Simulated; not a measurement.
A periodic structure is given below.

```cif
data_structure
_symmetry_space_group_name_H-M 'I 4/m m m'
_symmetry_Int_Tables_number 139
_cell_length_a 2.9556
_cell_length_b 2.9556
_cell_length_c 13.1107
_cell_angle_alpha 90.000
_cell_angle_beta 90.000
_cell_angle_gamma 90.000
_cell_volume 114.53
loop_
_atom_site_label
_atom_site_type_symbol
_atom_site_symmetry_multiplicity
_atom_site_Wyckoff_symbol
_atom_site_fract_x
_atom_site_fract_y
_atom_site_fract_z
_atom_site_occupancy
Mo1 Mo 2 a 0.00000 0.00000 0.00000 1
S1 S 4 e 0.50000 0.50000 0.11046 1
```

Q: What does this file describe?

A: The stoichiometry is MoS$_{2}$. Space group: I4/mmm (No. 139). Lattice: body-centred tetragonal. The cell has 6 atoms, namely 2 Mo, 4 S. Mo sits among eight S in a cubic arrangement at 2.54 Å. S is coordinated by four Mo at 2.54 Å. Some metal-metal contacts may not be counted. The contacts within bonding distance build MoS2 layers parallel to (001).

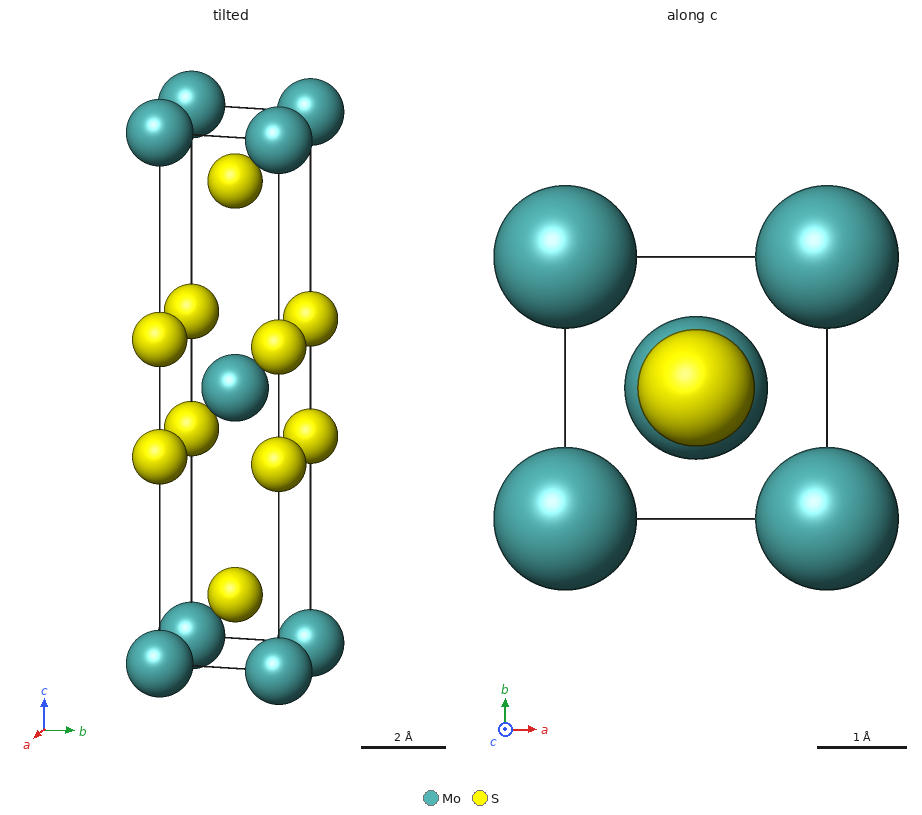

The figure gives a spheres-only picture of the atoms, viewed slightly off an axis and along the c axis. Lines trace the edges of the conventional unit cell. Colours: molybdenum teal, sulfur yellow.

Provenance: a textbook structure type filled with these elements (whether it is the usual form wasn't checked). Atoms and cell were optimised with DFT PBE, scalar-relativistic, plane waves, PAW.

The PBE cell relaxation behind this (3 atoms in its input) took 7.3 min (wall time) on one thread of Arm Neoverse V2, with a peak memory of 0.91 GiB. The command was `dft run input.yaml --threads 1 --pin off --max-ram 2560MiB --backend cpu --events-out ev --progress --plain --runs-dir out`. The host was shared, and the program was a development build.
